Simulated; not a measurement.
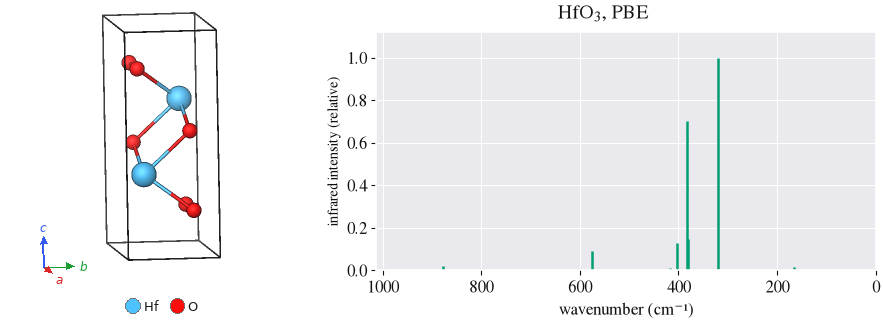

Method: infrared-active and silent optical phonons at the zone centre of an insulator with atoms at rest in the given cell, intensity summed over the level, zero macroscopic field, imaginary frequencies are negative; PAW. Level: PBE, no spin polarisation.

wave cutoff 420 eV; k mesh 6×8×4; occupations fixed; pressure 0 GPa.

Structure:
```
Hf O
1.0
     4.08445    0.00000    0.04902
     0.00000    3.23836    0.00000
    -0.86978    0.00000    7.84876
Hf O
2 6
Cartesian
  0.5720 2.4288 5.0986
  2.6426 0.8096 2.7991
  3.4086 2.4288 1.6208
  -0.1940 0.8096 6.2770
  0.5905 0.8096 3.6063
  2.6242 2.4288 4.2915
  1.3075 0.8096 6.2987
  1.9072 2.4288 1.5991
```

Figure. Infrared spectrum of the zone-centre phonons for HfO₃, space group P2_1/m (No. 11) (cell built by us, not taken from a database). The spectrum is scaled to its strongest line. These are zero-field (TO) frequencies; inactive modes don't show. The conventional cell is drawn beside the plot.

The strongest infrared line is at 320.3 cm⁻¹, followed by 382.8 (70 % of it), 380.8 (15 % of it) and 403.7 (13 % of it).

Keep in mind: weakly bound, no dispersion correction.

The PBE phonon run behind this took 4.6 min of wall time on 4 threads of AMD EPYC 7R43 (Zen 3), with a peak memory of 2.4 GiB. The command was `dft run input.yaml --threads 4 --pin off --max-ram 12288MiB --backend cpu --events-out ev --progress --plain --runs-dir out`. The host was shared, so the time is rough. The program was a development build.
